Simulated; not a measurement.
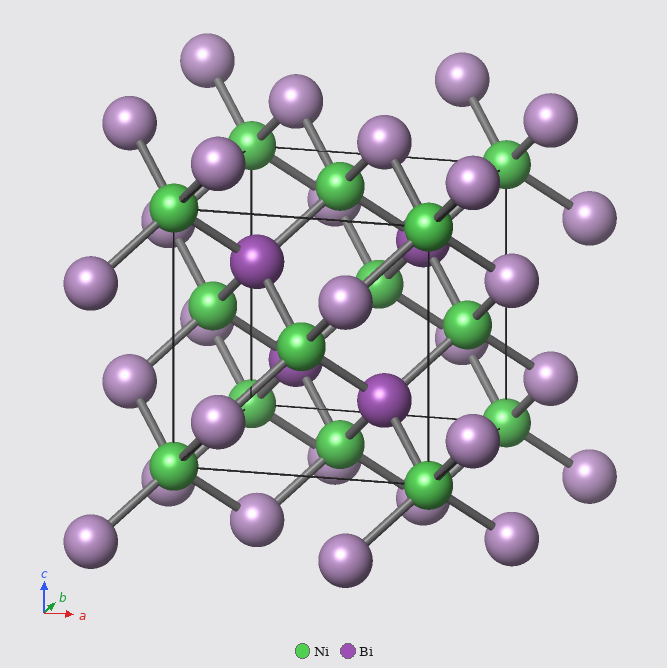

View slightly off an axis, drawn as a ball-and-stick model. Atoms at the boundary of the conventional unit cell (the box) are drawn once for each face, edge or corner they touch. Atoms outside the box are added where they are bonded to one inside, in fainter colours.

NiBi, zinc blende (sphalerite type), space group F-43m (No. 216), a = 5.913 Å, b = 5.913 Å, c = 5.913 Å, α = 90.00°, β = 90.00°, γ = 90.00°. The cell started as a structure type filled with these elements by a generator (whether the compound takes this form wasn't checked). Earlier steps of the study, as a rule a relaxation of our own, may have changed the cell and positions, so they can lie some per cent off the listed ones. It was run through an electronic-structure code as a DFT input.

This one geometry was computed with an electronic-structure code (DFT, plane waves, PAW) at five levels of theory: PBEsol, PBE, r2SCAN, PBE with spin-orbit coupling and LDA.

**Which level gives the highest pressure at this volume, and what does that say about its equilibrium volume?**

Highest: PBE (0.0 GPa) and PBE with spin-orbit coupling (0.3 GPa), which points to the largest equilibrium volume. Lowest, with the smallest volume: LDA (-5.6 GPa). Levels within 0.5 GPa of each other can't be told apart.

**How does the band gap change with the level of theory?**

All levels give a metal.

**Collect the results in a table.**

| level | cutoff (eV) | k-mesh of the run's cell | gap (eV) | pressure (GPa) |
| --- | --- | --- | --- | --- |
| PBEsol | 420 | 12×12×12 | metal | -3.4 |
| PBE | 420 | 12×12×12 | metal | 0.0 |
| r2SCAN | 500 | 12×12×12 | metal | -2.2 |
| PBE with spin-orbit coupling | 420 | 12×12×12 | metal | 0.3 |
| LDA | 420 | 12×12×12 | metal | -5.6 |

Gaps are taken on the k-mesh or band path of each run.

Wall time of the runs with 2 atoms in the input: PBE single point, 3.5 s; PBEsol single point, 9.5 s; LDA single point, 9.8 s; r2SCAN single point, 47 s; PBE single point with spin-orbit coupling, 3.3 min. They ran on 2 threads of Arm Neoverse V2. Launch command: `dft run input.yaml --threads 2 --pin off --max-ram 2662MiB --backend cpu --events-out ev --progress --plain --runs-dir out`. Each time covers all that its run computed. The hosts were shared with other jobs. The program was a development build.
